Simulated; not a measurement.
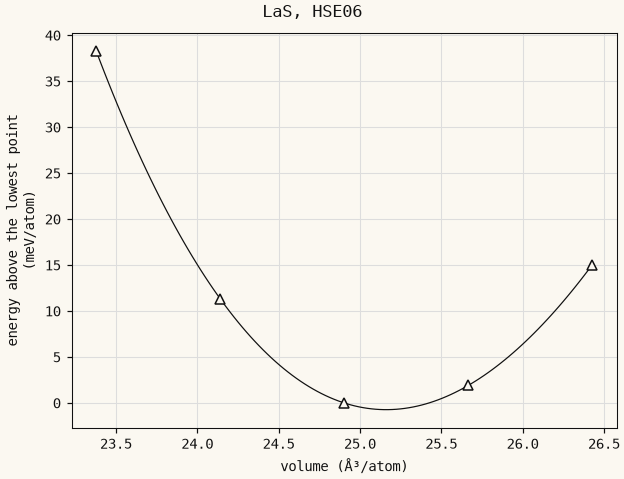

The plot gives the computed energy above the lowest point against volume for LaS, space group Fm-3m (No. 225) (one of a set of cubic test structures, which need not be the stable phase).

Computed with a development build: equation of state of a cubic crystal from periodic Kohn-Sham density functional theory without spin, third-order Birch-Murnaghan fit to the free energies; pressure corrected for the finite basis. Level: HSE06.

```json
{"setting": "structure type", "value": "rock salt"}
{"setting": "atoms in cell", "value": "2"}
{"setting": "space group number", "value": "225"}
{"setting": "lattice centring", "value": "face-centred primitive"}
{"setting": "k mesh", "value": "4×4×4"}
{"setting": "occupation method", "value": "Fermi–Dirac"}
{"setting": "occupation width", "value": "0.1 eV"}
{"setting": "wave cutoff", "value": "290 eV"}
{"setting": "datasets", "value": "all-electron datasets"}
{"setting": "density tolerance", "value": "1e-09 eV"}
{"setting": "bands", "value": "22"}
{"setting": "density cutoff ratio", "value": "4"}
{"setting": "dirac shells", "value": "(La 4p, La 4d, S 2p)"}
{"setting": "dirac inner shells", "value": "yes"}
{"setting": "nucleus", "value": "point"}
{"setting": "search for lower states", "value": "default"}
{"setting": "exchange singularity", "value": "regularized"}
```

From this curve and the settings, what does the calculation give for the pressure at the same points?

The pressure falls from 7.5 GPa at volume 23.38 Å³/atom to −3.8 GPa at 26.43 Å³/atom, and changes sign near 25.18 Å³/atom.

| volume (Å³/atom) | pressure (GPa) |
| --- | --- |
| 23.38 | 7.5 |
| 24.14 | 3.9 |
| 24.90 | 0.9 |
| 25.67 | −1.6 |
| 26.43 | −3.8 |

Keep in mind: coarse k-mesh, values are not converged in k.
